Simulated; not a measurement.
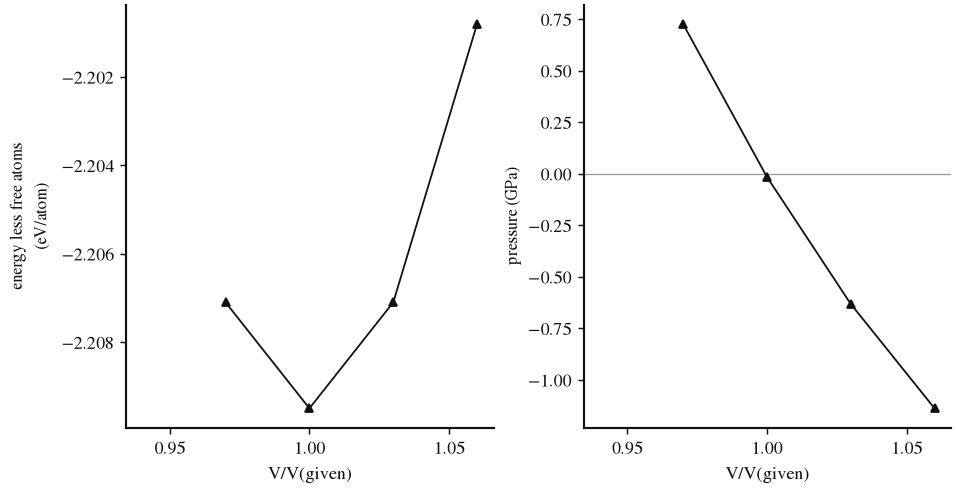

Plotted: energy less free atoms and pressure against V/V(given) for In, space group Fd-3m (No. 227).

The given structure:
```
In
1.0
     0.00000    3.36477    3.36477
     3.36477    0.00000    3.36477
     3.36477    3.36477    0.00000
In
2
Direct
  0.00000 0.00000 0.00000
  0.25000 0.25000 0.25000
```

Method: periodic Kohn-Sham DFT of a crystal at fixed atoms, scaled to the stated factor times the given cell; pressure positive in compression, energy less spherical unpolarised free atoms. Level: PBE.

- method: all-electron LAPW
- relativity: scalar
- k mesh: 9×9×9
- occupations: Fermi–Dirac
- smearing width: 0.05 eV
- basis error target: 0.25 (meV/atom)
- nucleus: Gaussian

V(given) is 38.09 Å³/atom.

The point at V/V(given) 0.941 is left out of the plot. What does the calculation give there?

```csv
V/V(given),energy less free atoms (eV/atom),pressure (GPa)
0.941,-2.1990,1.605
```

Time and hardware: 5 timed runs behind this (inputs of 2 atoms) took 16 to 33 s of wall time each (median 16 s), on one thread of Arm Neoverse V1. The hosts were shared with other jobs. The program was a development build.
